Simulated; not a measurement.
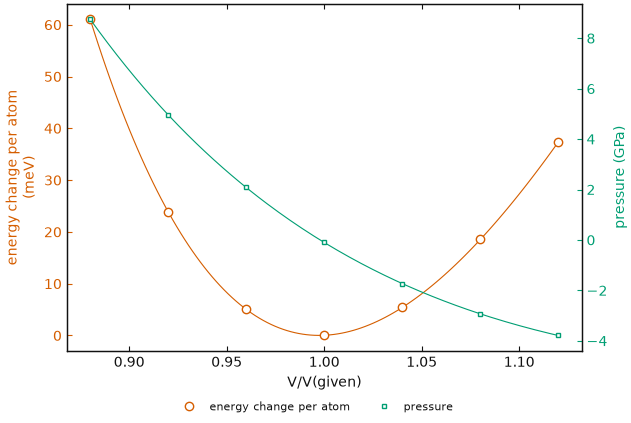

**Figure.** Energy change per atom and pressure against V/V(given) for Cd, space group Im-3m (No. 229).

V(given) is 22.12 Å³/atom.

A third-order Birch–Murnaghan fit gives V0 = 22.06 Å³/atom, B0 = 47.4 GPa and B′ = 6.2. The energy change per atom is 61.03 meV at V/V(given) 0.88 and 37.30 meV at 1.12; the lowest computed point is at V/V(given) 1.00 (0.00 meV). The pressure falls from 8.75 GPa at V/V(given) 0.88 to −3.79 GPa at 1.12, and changes sign near 1.00.

Method: plane-wave DFT, scalar-relativistic PAW made under PBE with cores redone for the functional, no dispersion; the given relaxed cell is scaled uniformly, energy at zero smearing counts from the unscaled cell, pressure at the given Fermi-Dirac smearing is positive in compression. Level: r2SCAN, no spin polarisation.

- wave cutoff: 500 eV
- smearing width: 0.1 eV
- k mesh: 14×14×14

Starting cell:
```yaml
crystal:
  lattice:
    - [-1.76833, 1.76833, 1.76833]
    - [1.76833, -1.76833, 1.76833]
    - [1.76833, 1.76833, -1.76833]
  atoms:
    - { symbol: Cd, position: [0.00000, 0.00000, 0.00000] }
```

Run times: 7 timed runs behind this (r2SCAN equation of state) needed 4 to 9 s of wall time each (median 6.4 s), on one thread of Intel Xeon Platinum 8259CL (Skylake/Cascade Lake). The hosts were shared, so the times are rough. The program was a development build.
